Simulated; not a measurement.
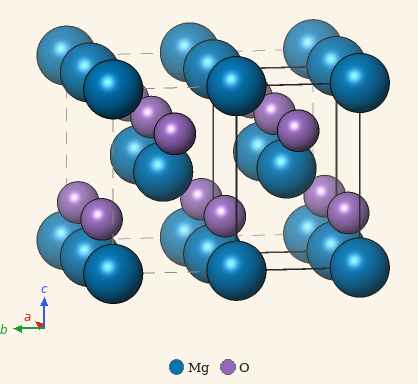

This spheres-only model is shown from a general direction. The solid frame is a single conventional unit cell within a 2×2×1 block.

MgO, space group I-4m2 (No. 119), a = 3.23 Å, b = 3.23 Å, c = 4.79 Å, α = 90.00°, β = 90.00°, γ = 90.00°.

Theory: DFT, HSE06, plane waves, PAW. Numerical settings: plane-wave cutoff 420 eV, k-points about 0.39 Å⁻¹ apart, no spin polarisation.

Q: What is the electronic character?

A: An insulator at this level, with a gap of 4.91 eV, indirect, though the smallest direct gap is only 8 meV larger.

Q: State the hydrostatic pressure.

A: The computed pressure is -5.7 GPa (stretched: it would shrink). The stress isn't hydrostatic: its largest component is 7.7 GPa in size.

Origin of the cell: a structure type filled with these elements by a generator (whether the compound takes this form wasn't checked). The cell was then strained or its atoms displaced on purpose. The program was used for an electronic-structure calculation on it.

At this level of theory the cell isn't at rest (stretched, at -6 GPa), so its distances can differ from those at equilibrium, the more so the softer the solid.

The HSE06 single point behind this (2 atoms in its input) needed 2.2 min of wall time on 2 threads (processor not recorded). Launch command: `dft run input.yaml --threads 2 --pin off --max-ram 2211MiB --backend cpu --events-out ev --progress --plain --runs-dir out`. The program was a development build.
